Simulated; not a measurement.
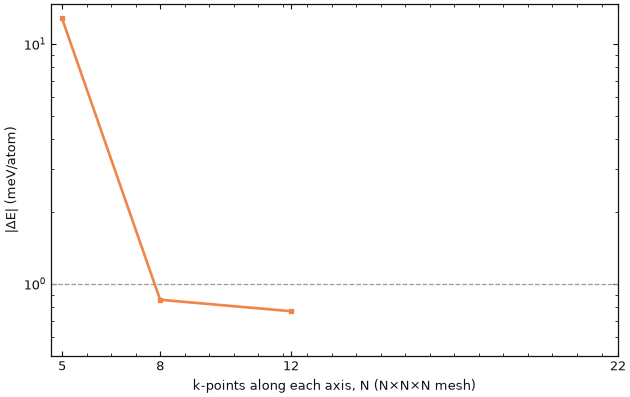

Scan of the k-point mesh.
System: Ni (Pm-3m, 1 atom in the cell).
Method: DFT, PBE, all-electron LAPW, scalar-relativistic; cutoff 389.64 eV, Fermi–Dirac smearing of 0.05 eV, collinear spins.
ΔE is the free energy less its value at the densest setting, 22×22×22.
Dashed lines or grey bands mark the tolerance: 1 meV/atom.

Question: What is enough for the free energy to 1 meV/atom?

Answer: The free energy is within 1 meV/atom of the densest setting's value from 8×8×8 on. It is off by 13 meV/atom at 5×5×5 (always above it).

Cost: 4 timed runs behind this took 4.3 to 73 s of wall time each, on one thread (processor not recorded). The program was a development build.
